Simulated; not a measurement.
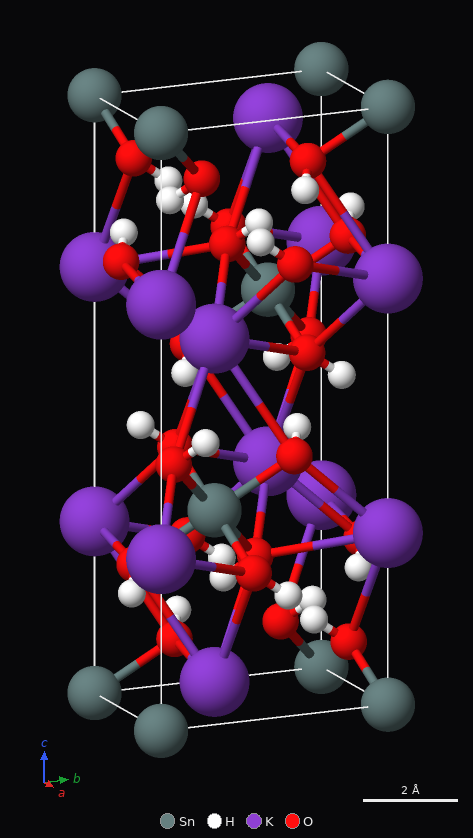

The crystal in a ball-and-stick representation, seen slightly off an axis. The edges of the conventional unit cell are marked. Cell: a = 6.59 Å, b = 6.59 Å, c = 12.90 Å, α = 90.00°, β = 90.00°, γ = 120.00°.

The picture shows a structure as deposited in the Crystallography Open Database; the geometry isn't optimised. The program was used for an electronic-structure calculation on it.

Q: What is this?

A: Formula: K₂SnH₆O₆. The atoms follow space group R-3 (No. 148); the Bravais lattice is rhombohedral (trigonal R). It has 45 atoms to the cell (6 K, 3 Sn, 18 H, 18 O). The neighbours of Sn are six O in an octahedral arrangement at about 2.1 Å. The coordination shell of H holds one O at about 1.0 Å. About every O there are three K, one Sn and one H (about 2.8 to 3.1 Å to K, 2.1 Å to Sn, 1.0 Å to H). With all bonds counted the structure is a three-dimensional framework. Leaving out the bonds to K, what remains is separate SnH6O6 groups.

Results below were computed with an electronic-structure code, DFT, PAW plane waves, r2SCAN; the settings were 500 eV cutoff, k-points about 0.24 Å⁻¹ apart, Gaussian smearing of 0.017 eV, no spin polarisation.

Q: Metal or not?

A: An insulator at this level, with a gap of 4.46 eV on the k-mesh.

Q: List the Bader charges.

A: K +0.87 e; Sn +2.58 e; H +0.58 e; O -1.30 e.

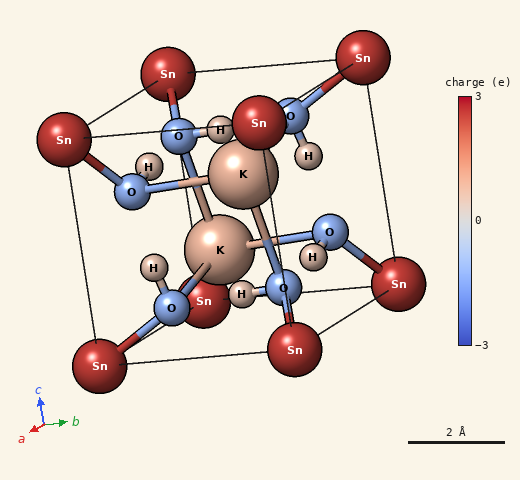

The atoms coloured by those charges. The run's cell of 15 atoms is drawn, so axes and origin can differ from the first picture.

Q: Has the structure come to rest?

A: No. The largest force is 0.16 eV/Å. The pressure is -1.1 GPa, so the cell would contract.

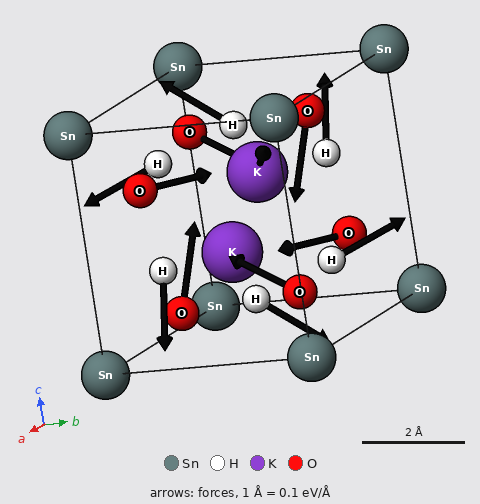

The forces as arrows. The run's cell of 15 atoms is drawn, so axes and origin can differ from the first picture.

Time and hardware: the run behind this (15 atoms in its input) took 3.5 min of wall time on one thread (processor not recorded). The program was a development build.
